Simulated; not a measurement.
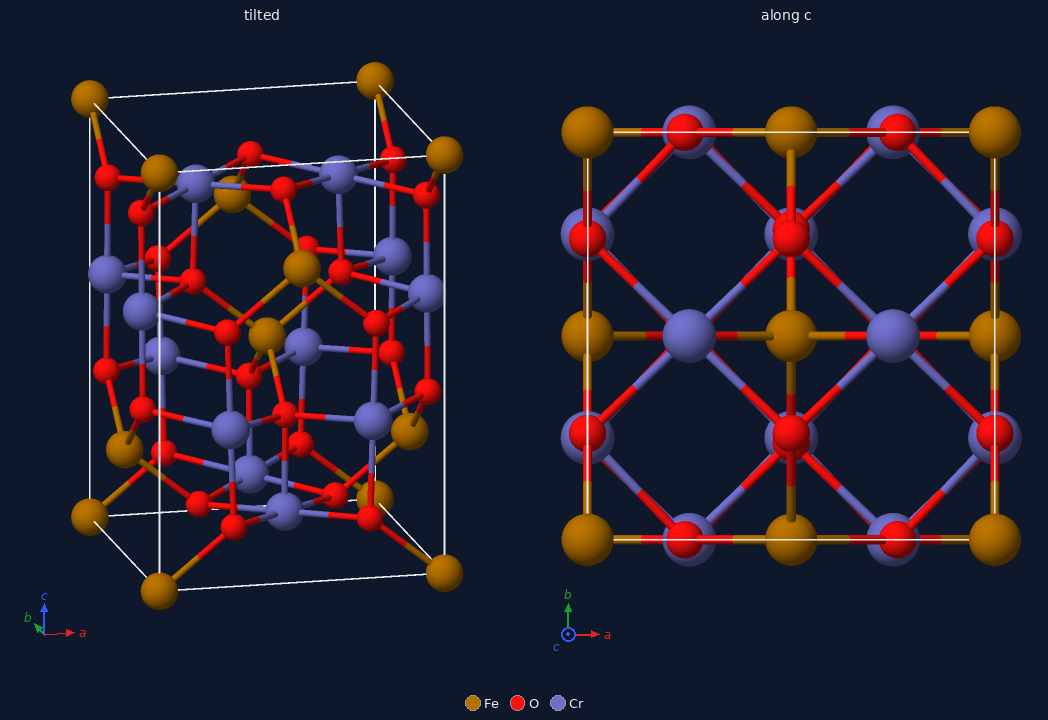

View slightly off an axis and along the c axis, drawn as a ball-and-stick model. The wireframe shows the conventional unit cell. Cell: a = 5.80 Å, b = 5.80 Å, c = 8.56 Å, α = 90.00°, β = 90.00°, γ = 90.00°.

The picture shows a generated cell, made by putting these elements into a known structure type (the compound may or may not exist in this form); the geometry isn't optimised. It was run through an electronic-structure code as a DFT input.

**Characterise what is shown.**

The stoichiometry is Cr2FeO4. Its lattice is body-centred tetragonal, its space group I4_1/amd (No. 141). It has 28 atoms to the cell (8 Cr, 4 Fe, 16 O). Around each Fe lie four O in a distorted tetrahedral arrangement at about 1.9 Å. O bonds to three Cr and one Fe (about 2.0 Å to Cr, 1.9 Å to Fe). Each Cr is bonded to six O in a distorted octahedral arrangement at about 2.0 Å. Some metal-metal contacts may not be counted. The bonds build a three-dimensional framework.

All computed values are from DFT, PAW plane waves, PBE+U. Settings: a kinetic-energy cutoff of 420 eV, k-points about 0.37 Å⁻¹ apart, Fermi-Dirac smearing of 0.017 eV, U_eff = 5.12 eV on Cr d, U_eff = 5.40 eV on Fe d, collinear spins.

**Which atoms carry magnetic moments in this run, and how do they order?**

The state reached is ferrimagnetic. Sizes: Cr 2.5 μB and Fe 3.2 μB; net moment 2.0 μB in the run's cell of 14 atoms.

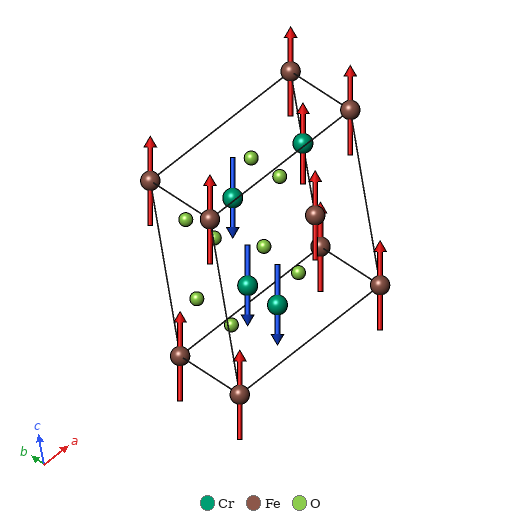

Site moments above 0.25 μB as arrows, small induced ones on non-metal atoms left out (red along the largest or up, blue against, purple across). The run's cell of 14 atoms is drawn, so axes and origin can differ from the first picture.

**How large a gap does the method give, if there is one?**

A semiconductor at this level, with a gap of 2.50 eV on the k-mesh.

**Give the Bader charge of each element.**

Cr +1.82 e; Fe +1.42 e; O -1.27 e.

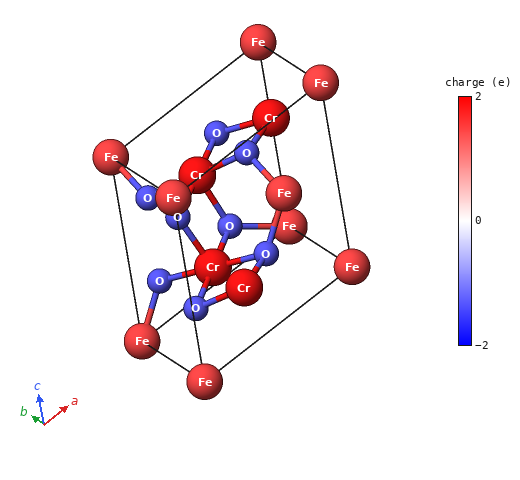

The atoms coloured by those charges. The run's cell of 14 atoms is drawn, so axes and origin can differ from the first picture.

**Has the structure come to rest?**

No. The largest force is 1.28 eV/Å, on O. The pressure is 13.2 GPa, so the cell would expand.

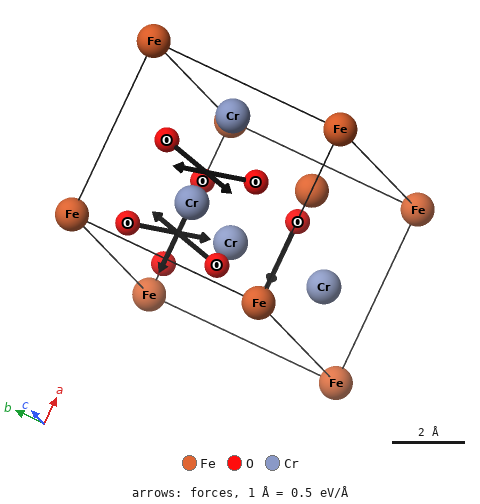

The forces as arrows. The run's cell of 14 atoms is drawn, so axes and origin can differ from the first picture.

Time and hardware: the run behind this (14 atoms in its input) needed 3 min (wall time) on 2 threads (processor not recorded). The program was a development build.
